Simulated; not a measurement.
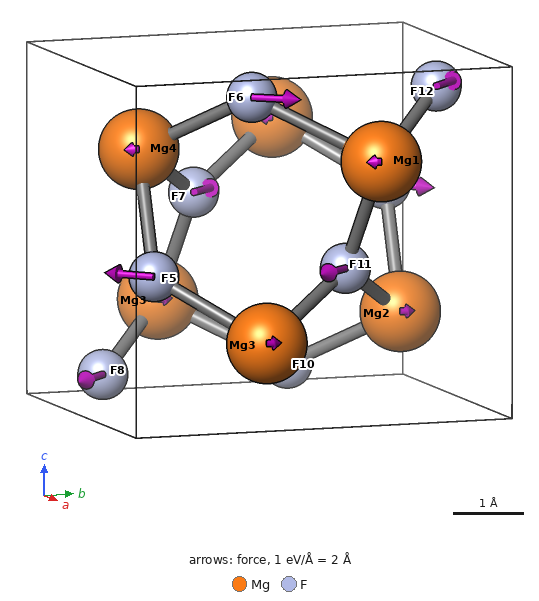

Starting geometry of crystalline MgF2 (a generated structure, set up in Pbcn) with the computed forces as purple arrows. A ball-and-stick model of the cell of the calculation, seen slightly off an axis.

All numbers below come from an electronic-structure code, DFT PBE, scalar-relativistic, plane waves, PAW. Set-up: plane-wave cutoff 420 eV; k-point mesh 6 × 4 × 6; occupations gaussian; smearing width 0.02 eV; no spin polarisation; cell and atoms relaxed; force threshold 0.01 eV/Å; at most 80 steps.

Q: What follows when this structure is relaxed?

A: It isn't relaxed: the largest force vector, on F atoms, is 0.40 eV/Å. The final displacements follow the starting forces only in part (cosine between the two patterns 0.81). The largest moves relative to the cell, 0.054 Å, are those of F atoms. Largest moves by element: F 0.054 Å, Mg 0.027 Å. Cell: a 4.639 → 4.662 Å (+0.5 %), b 5.714 → 5.644 Å (−1.2 %), c 5.089 → 5.123 Å (+0.7 %). Volume −0.1 %. Among the contacts that change: F–Mg 2.100 → 2.060 Å, F–Mg 1.973 → 1.996 Å, F–Mg 2.011 → 2.021 Å. Among the angles between lasting bonds that change: F–Mg–F 171.0° → 166.9°, Mg–F–Mg 97.1° → 99.5°, F–Mg–F 82.9° → 80.5°. The space group stays Pbcn (No. 60). The energy falls by 81.6 meV per cell of the calculation in 5 accepted moves (7 points after the start). The largest force component goes from 0.28 to 0.00082 eV/Å. The pressure goes from 0.03 to 0.00 GPa. The SCF was repeated twice at an unchanged geometry on a basis and grid sized afresh for the cell, which shifted the energy by 0.4 meV per cell of the calculation at most. Cost: 3.2 min on 1 thread of Arm Neoverse V1, with other jobs on the host, peak memory 0.53 GiB.
